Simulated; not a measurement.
Single-point calculation, with input and output: GeSi₂

The run: single-point calculation of GeSi₂ (3 atoms in the cell). Method and program: DFT r2SCAN, scalar-relativistic, plane waves, PAW, no spin polarisation.

The structure was made by swapping elements on the sites of another compound; it need not be a known phase. It belongs to a series of runs on one base structure; here: fluorite type (Fm-3m, No. 225).

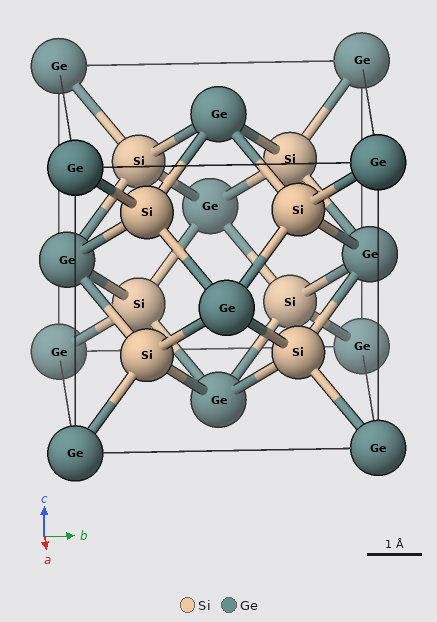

**Figure 1.** The input geometry (ball-and-stick view of the cell 4 times as large as that of the calculation, set on its symmetry axes, seen at an oblique angle). Near neighbours in the crystal (not all of them lie inside the picture): Si has 4 Ge at 2.47 Å; Ge has 8 Si at 2.47 Å.

**Key numbers**

```json
{"quantity": "outcome", "value": "converged"}
{"quantity": "space group (tolerance 0.01 Å)", "value": "Fm-3m (225)"}
{"quantity": "electrons treated", "value": "22"}
{"quantity": "free energy", "value": "−5578.0611 eV"}
{"quantity": "Fermi energy", "value": "11.190 eV"}
{"quantity": "gap on the k-point mesh", "value": "none (metallic)"}
{"quantity": "pressure", "value": "18.32 GPa"}
{"quantity": "largest force (length of the vector)", "value": "under 0.001 eV/Å"}
{"quantity": "hardware", "value": "1 thread of Intel Xeon @ 2.50GHz (Skylake/Cascade Lake), 192 GiB of memory available, shared host"}
{"quantity": "wall time", "value": "3.9 s"}
{"quantity": "peak memory", "value": "0.47 GiB"}
```

**Notes**

The cell is under a pressure of 18.3 GPa at this level, so it is not at its volume of zero pressure.

**Input**
```yaml
crystal:
  lattice:
    - [0.0, 2.8545571171, 2.8545571171]
    - [2.8545571171, 0.0, 2.8545571171]
    - [2.8545571171, 2.8545571171, 0.0]
  atoms:
    - { symbol: Si, position: [0.25, 0.25, 0.25] }
    - { symbol: Si, position: [0.75, 0.75, 0.75] }
    - { symbol: Ge, position: [0.0, 0.0, 0.0] }
basis:
  ecutwfc: 500
kpoints:
  mp_grid: { grid: [6, 6, 6] }
hamiltonian:
  xc: r2scan
scf:
  occupations: { method: gaussian, width: 0.1 }
  lower_state_search: "off"
output:
  forces: true
  stress: true
  eigenvalues: true
```

Launch command:
```bash
dft run input.yaml --threads 1 --pin off --max-ram 2560MiB --backend cpu --events-out ev --progress --plain --runs-dir out
```

**Log**
```
Engine: dft, x86_64-unknown-linux-gnu
Pseudopotentials: kind: paw
Pseudopotential: Si, paw, valence charge 4, recommended cutoff 500 eV (meta_gga), Si.paw
Pseudopotential: Ge, paw, valence charge 14, recommended cutoff 500 eV (meta_gga), Ge.paw
Functional definition: r2SCAN
  parameter k0 = 0.174
  parameter k1 = 0.065
  parameter a1 = 4.9479
  exchange = r2scan_x(k0 = k0, k1 = k1, a1 = a1)
  correlation = r2scan_c
Crystal: 3 atoms, lattice volume = 46.521 Å³
Basis set: ecut = 500 eV, 1243 PW (Γ), exchange–correlation on 120×120×120 points (64 copies of the dense FFT grid, shifted against one another)
Bands: 15, of which v1, the nominal top of the filled ones, is band 11 counted from 1 (10 counted from 0)
Symmetry: 48 space group operations
Space group: Fm-3m (ITA 225), of the structure as read, at distance tolerance 3.6e-5 Å
k-points: 16 of 216
Non-local potential: Si, projectors of the file, l = 0: 2, l = 1: 2, l = 2: 2
Non-local potential: Ge, projectors of the file, l = 0: 2, l = 1: 2, l = 2: 3, l = 3: 1
PAW form: soft (Blöchl's): semilocal exchange-correlation on the pseudo side does not see the compensation charge
PAW frozen core: Si, regenerated for the run's functional (the file was generated under x = pbe(κ = 0.804, μ = 0.2195149727645171), c = pbe(β = 0.06672455060314922))
PAW frozen core: Ge, regenerated for the run's functional (the file was generated under x = pbe(κ = 0.804, μ = 0.2195149727645171), c = pbe(β = 0.06672455060314922))
PAW one-centre angular grid: Si, 302 points (default); XC on 160 Gauss nodes
PAW one-centre angular grid: Ge, 590 points (default); XC on 160 Gauss nodes
Initial density: superposition of atomic densities (neutral atoms: chi_scale 0, normalization atom), corrected by the library's trained network
Initial wavefunctions: pseudopotential atomic-orbital guess
Functional: x = r2scan, c = r2scan; τ floored in thin density (d = 2e-4 eV/Å³)
SCF iter   1: F=-5578.045390 eV  HF=-5578.026578 eV  |F-HF|=1.88e-2  |Δ(HF+E_count)|=         —  Δρ=7.80e-3  dr2=2.26e-2  dr2_τ=1.34e-2  ethr=1.77e-3  ⟨swp⟩=5.6  Hψ=1432  notcnv=0
preconditioner: auto → Kerker (q_TF=auto, 2.408 Å⁻¹)  [metal: Δε(μ)=0.086 eV  Ē_g=9.716 eV  σ=0.100 eV  W_gap=0.40  n_scr=14 (ndim 8)  ℏωp=18.9 eV  f_vac=0.000  D(μ)=2.03/eV (n_scr^D=14)]
SCF iter   2: F=-5578.060203 eV  HF=-5578.061580 eV  |F-HF|=1.38e-3  |Δ(HF+E_count)|=   3.50e-2  Δρ=4.30e-3  dr2=7.30e-3  dr2_τ=3.12e-5  ethr=1.03e-4  ⟨swp⟩=2.0  Hψ=670  notcnv=0  defer=2
SCF iter   3: F=-5578.060755 eV  HF=-5578.061303 eV  |F-HF|=5.48e-4  |Δ(HF+E_count)|=   2.77e-4  Δρ=2.54e-3  dr2=2.55e-3  dr2_τ=1.28e-5  ethr=3.32e-5  ⟨swp⟩=1.0  Hψ=302  notcnv=0  defer=2
SCF iter   4: F=-5578.061102 eV  HF=-5578.061096 eV  |F-HF|=5.36e-6  |Δ(HF+E_count)|=   2.07e-4  Δρ=2.57e-4  dr2=4.12e-5  dr2_τ=2.69e-7  ethr=1.16e-5  ⟨swp⟩=2.0  Hψ=367  notcnv=0  defer=2
SCF iter   5: F=-5578.061110 eV  HF=-5578.061112 eV  |F-HF|=1.98e-6  |Δ(HF+E_count)|=   1.59e-5  Δρ=9.96e-5  dr2=7.51e-6  dr2_τ=4.06e-8  ethr=1.87e-7  ⟨swp⟩=2.0  Hψ=416  notcnv=0  defer=2
SCF iter   6: F=-5578.061112 eV  HF=-5578.061112 eV  |F-HF|=5.91e-9  |Δ(HF+E_count)|=   4.78e-7  Δρ=1.80e-5  dr2=2.50e-7  dr2_τ=2.02e-9  ethr=3.42e-8  ⟨swp⟩=2.2  Hψ=415  notcnv=0  defer=2
SCF iter   7: F=-5578.061112 eV  HF=-5578.061112 eV  |F-HF|=6.64e-11  |Δ(HF+E_count)|=   2.43e-8  Δρ=4.23e-6  dr2=8.13e-9  dr2_τ=3.50e-11  ethr=4.55e-10  ⟨swp⟩=6.2  Hψ=1096  notcnv=0
SCF 1 converged in 7 iterations: F = -5578.061112 eV  dr2 = 8.13e-9
  greatest PAW one-centre occupation: 0.998 electrons in one spin orbital (limit 2), on the Ge atom at site 2 (counted from 0), in its partial waves of l = 2
SCF converged after 7 iterations
Free energy (F): -5578.061112 eV
Harris-Foulkes:  -5578.061112 eV  (|F-HF|=6.64e-11)
Internal energy: -5578.051104 eV  (E = F + TS)
E sigma→0 (E₀):  -5578.056108 eV
Entropy (-TS):   -0.010008 eV (-3.336 meV/atom)
Fermi energy:    11.190433 eV
--- Per-component energies (eV) ---
  E_band       = -84.940780
  E_kinetic    = 198.814059
  E_local      = -2560.085170  (includes V_loc(G=0)·N_el)
  E_nonlocal   = 471.859864
  E_hartree    = 1149.726203
  E_xc         = -175.741098
  E_vxc        = -173.339904  (∫ρ·V_xc dr)
  E_paw        = -3072.571934  (= ΣΔE_a)
  E_vpaw       = -330.002922  (= ΣTr[D̂ρ^β])
  E_aug_tail   = 0.000027  (compensation charges beyond the density's cutoff)
  E_vtau       = 8.364762  (kinetic-family band-sum trace: ∫τ·v_τ [+ j·A + Jᵃ·Aᵃ] dr)
  E_ewald      = -1588.814425
  E_core_change = -1.238632  (= ΣΔE_core)
  E_smearing   = -0.010008  (= −TS)
  E_closure    = 0.000000  (closes the sum)
  Σ components = -5578.061112   (vs F -5578.061112, Δ=0.00e0)
--- Forces (eV/Å), atoms counted from 1 ---
  atom   1  Si    -0.00000000     0.00000000     0.00000000
  atom   2  Si    -0.00000000     0.00000000    -0.00000000
  atom   3  Ge    -0.00000000    -0.00000000    -0.00000000
  max |Σ_I F_I| component: 5.55e-17 eV/Å
--- Stress (GPa, compression-positive) ---
       18.318892       0.000000       0.000000
        0.000000      18.318892      -0.000000
        0.000000       0.000000      18.318892
  P = ⅓ Tr σ = 18.3189 GPa (183.189 kbar)
--- Band table (eV; the first three rows and the last of 16) ---
  k-point 0: bands = ["-14.4470", "-14.4470", "-14.4470", "-14.3943", "-14.3943", "-4.3497", "9.2387", "9.2387", "9.2387", "9.2973", "9.2973", "9.2973", "9.5486", "11.6971", "15.4973"]
  k-point 1: bands = ["-14.4470", "-14.4451", "-14.4451", "-14.3942", "-14.3942", "-3.9759", "5.4899", "8.1032", "8.1032", "8.7404", "10.4512", "10.4512", "11.8356", "14.1332", "14.1332"]
  k-point 2: bands = ["-14.4472", "-14.4417", "-14.4417", "-14.3936", "-14.3936", "-2.8913", "2.1792", "7.4191", "7.4191", "8.0733", "10.3462", "10.3462", "12.6176", "15.3534", "15.3534"]
  k-point 15: bands = ["-14.4500", "-14.4383", "-14.4324", "-14.3974", "-14.3904", "-0.0822", "0.7931", "2.3828", "4.2991", "8.5000", "11.0289", "12.8384", "15.1166", "17.2553", "18.7683"]
```

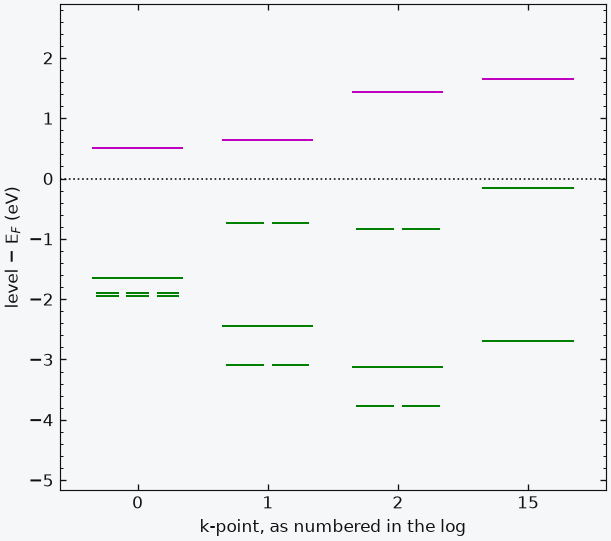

**Figure 2.** Kohn–Sham levels near the Fermi level (dotted) at the few k-points that the log prints; levels within 0.02 eV of each other stand side by side. The system is metallic on the full mesh.
